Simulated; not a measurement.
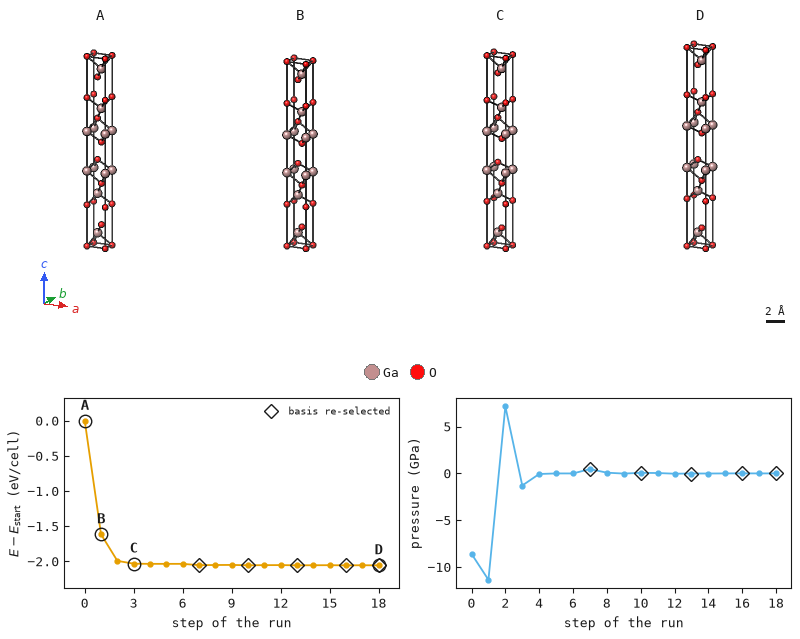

Frames of a relaxation of crystalline Ga$_{2}$O$_{3}$ (built on the Sb2Te3-166 type type), marked on the history of the run. A ball-and-stick model of the conventional cell (3 times the calculation's cell), seen slightly off an axis. Lengths and directions refer to the drawn axes.

Computed with DFT, PBEsol, plane waves, PAW. (plane-wave cutoff 420 eV; k-point mesh 8 × 8 × 8; occupations fermi dirac; smearing width 0.03 eV; no spin polarisation; cell and atoms relaxed; force threshold 0.01 eV/Å; at most 120 steps)

What happens along the run?

The energy falls by 2.055 eV per cell of the calculation in 13 accepted moves (18 points after the start). The largest force component goes from 5.3 to 0.0041 eV/Å. The pressure goes from −8.58 to 0.01 GPa. The SCF was repeated 5 times at an unchanged geometry on a basis and grid sized afresh for the cell, which shifted the energy by 18.7 meV per cell of the calculation at most. The largest moves relative to the cell, 0.48 Å, are those of O atoms. Largest moves by element: O 0.48 Å, Ga 0.01 Å. Cell: a = b 2.916 → 2.988 Å (+2.5 %), c 21.533 → 22.544 Å (+4.7 %). Volume +9.9 %. Near-neighbour distances that change, for instance: Ga–O 2.039 → 1.876 Å, Ga–O 2.155 → 2.219 Å. Bond angles that change, for instance: Ga–O–Ga 91.3° → 105.6°, O–Ga–O 91.3° → 105.6°, O–Ga–O 175.7° → 164.2°. The space group stays R-3m (No. 166). Energy changes below include the shifts from bases selected anew. From step 0 to 1: O atoms move most (0.19 Å), volume +5.0 %, energy −1.614 eV per cell of the calculation. From step 1 to 3: O atoms move most (0.17 Å), volume +0.7 %, energy −0.417 eV per cell of the calculation. From step 3 to 18: O atoms move most (0.10 Å), volume +3.9 %, energy −23.6 meV per cell of the calculation.

| step | E − E(0), meV/atom | largest force component, eV/Å | pressure, GPa | volume, Å³/atom | note |
| --- | --- | --- | --- | --- | --- |
| 0 | 0.00 | 5.2816 | -8.58 | 10.573 |  |
| 1 | -322.86 | 2.3371 | -11.35 | 11.107 |  |
| 2 | -398.27 | 0.6327 | 7.16 | 10.841 |  |
| 3 | -406.31 | 0.1143 | -1.28 | 11.183 |  |
| 4 | -406.76 | 0.0095 | -0.06 | 11.169 |  |
| 5 | -406.79 | 0.0175 | 0.00 | 11.165 |  |
| 6 | -406.75 | 0.0006 | 0.00 | 11.173 |  |
| 7 | -410.50 | 0.0035 | 0.47 | 11.173 | same geometry, new basis |
| 8 | -410.06 | 0.0065 | 0.08 | 11.309 |  |
| 9 | -409.82 | 0.0035 | -0.01 | 11.361 |  |
| 10 | -410.83 | 0.0047 | 0.07 | 11.361 | same geometry, new basis |
| 11 | -410.45 | 0.0007 | 0.05 | 11.452 |  |
| 12 | -410.30 | 0.0045 | -0.02 | 11.482 |  |
| 13 | -410.98 | 0.0053 | -0.01 | 11.482 | same geometry, new basis |
| 14 | -410.73 | 0.0018 | 0.00 | 11.540 |  |
| 15 | -410.60 | 0.0013 | 0.00 | 11.567 |  |
| 16 | -410.99 | 0.0011 | 0.02 | 11.567 | same geometry, new basis |
| 17 | -410.74 | 0.0041 | 0.00 | 11.622 |  |
| 18 | -411.03 | 0.0041 | 0.01 | 11.622 | same geometry, new basis |

The PBEsol relaxation behind this (5 atoms in its input) took 49 s on 2 threads of Intel Xeon Platinum 8259CL (Skylake/Cascade Lake), with a peak memory of 0.46 GiB. Launch command: `dft run input.yaml --threads 2 --pin off --max-ram 2211MiB --backend cpu --events-out ev --progress --plain --runs-dir out`. The host was shared, so the time is rough. The program was a development build.
